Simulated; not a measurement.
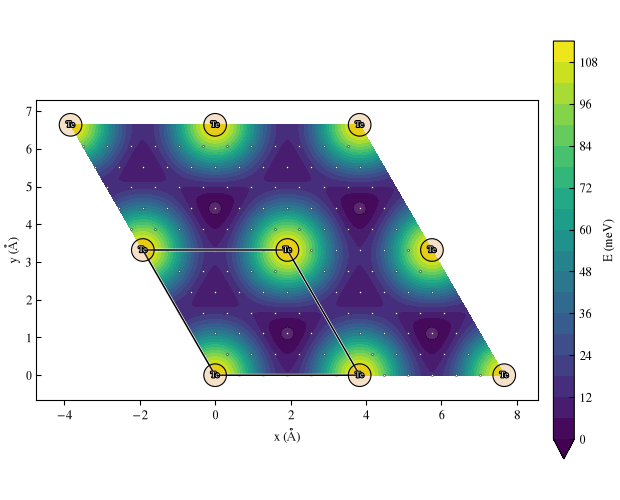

CO on a two-dimensional sheet of Te₂Pt of the 1H type (12 atoms of substrate and one adsorbate in a 2 × 2 cell). CO (O end down) is moved over the surface cell at a fixed height above a rigid substrate; the origin of the map has the adsorbate above Te5; the height is held at 3.10 Å. Places are given modulo a cell vector. The map is drawn in real space over the plane of the surface. Grid: 6 × 6 points; 10 points were computed and 26 follow by symmetry. Places are given in fractions of the 1 × 1 surface cell. Energies are in meV, from the lowest grid point. At a fixed height the lowest place need not be the adsorption site. The calculation used DFT PBE+D3(BJ), scalar-relativistic, plane waves, PAW. Settings: cutoff 420 eV, k-mesh 6×6×1, gaussian smearing 0.1 eV, no spin polarisation.

The picture shows filled contours, dots at the grid points, labelled circles for the atoms of the top layer and small ones for the second layer, the outline of one cell of the 2 × 2 shown. Between grid points the surface is interpolated.

The lowest grid point is at a threefold hollow over a second-layer Pt atom, (4/6, 2/6) of the cell vectors. There is a further well near a threefold hollow, (2/6, 4/6) of the cell vectors (7 meV above the lowest at that grid point). The highest grid point, the top site over a surface Te atom, (0/6, 0/6) of the cell vectors, lies 113 meV above the lowest. On the interpolated surface the easiest way out of the lowest well to the well at a threefold hollow, (2/6, 4/6) of the cell vectors passes a barrier of about 13 meV.

The scan is repeated with another setting: the height is held at 3.40 Å; all else is set up alike.

**What does this change do to the map?**

The lowest place stays at a threefold hollow over a second-layer Pt atom, (4/6, 2/6) of the cell vectors. The span from the lowest to the highest grid point shrinks from 113 to 43 meV. The easiest pass out of the lowest well goes from about 13 to about 5.6 meV on the interpolated surfaces. Higher wells of the new map: a threefold hollow, (2/6, 4/6) of the cell vectors, 3.6 meV up (that grid point lay 7 meV up before).

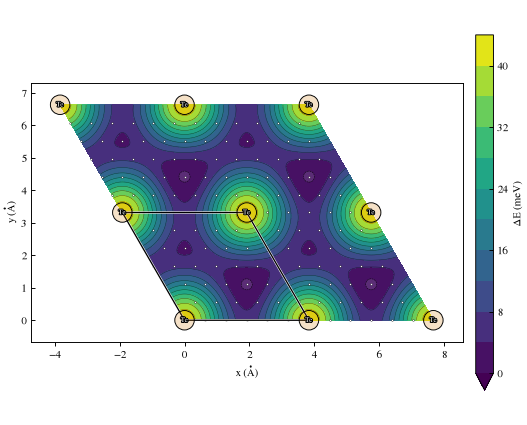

The map after the change, on a colour scale of its own. The picture shows filled contours, dots at the grid points, labelled circles for the atoms of the top layer and small ones for the second layer, the outline of one cell of the 2 × 2 shown. Between grid points the surface is interpolated.

PAW datasets: the set soft_1.

Run times: of two timed runs behind this (inputs of 14 atoms), the shorter needed 6.3 min of wall time and the longer 23 min, on 2 threads of AMD EPYC 9R45 (Zen 5) or Arm Neoverse V1. Launch command: `dft run input.yaml --threads 2 --pin off --max-ram 6144MiB --backend cpu --events-out ev --progress --plain --runs-dir out`. The hosts were shared, and the program was a development build.
